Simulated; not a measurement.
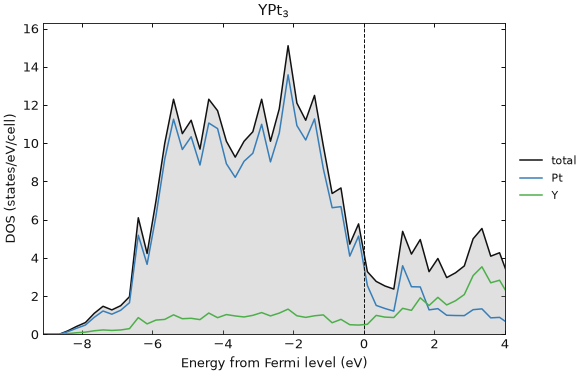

Density of states. Energies are counted from the Fermi level. The partial curves are projected on Löwdin-orthogonalised atomic shells.

Structure: YPt3, space group P1 (No. 1), 8 atoms in the cell, a structure borrowed from another compound.

Method: DFT with PBE, PAW plane waves, no spin polarisation, 4×4×4 k mesh.

Q: What is the density of states at the Fermi level?

A: It is a metal. The density of states at the Fermi level is about 4.5 per eV and cell (mean within 0.25 eV), or 0.57 per atom.

Q: Which states dominate at the Fermi level?

A: By projected weight, the states within 0.3 eV of the Fermi level are Pt (90 %).

The structure was built from a prototype or by substitution, so it need not be a known phase. The atoms aren't at rest in this cell (largest force 4.4 eV/Å), so the relaxed material can differ. The cell is at 22 GPa in this functional. Spin-orbit coupling is left out, which matters for Pt.

Timing: the run behind this (8 atoms in its input) needed 41 s of wall time on one thread (processor not recorded). The program was a development build.
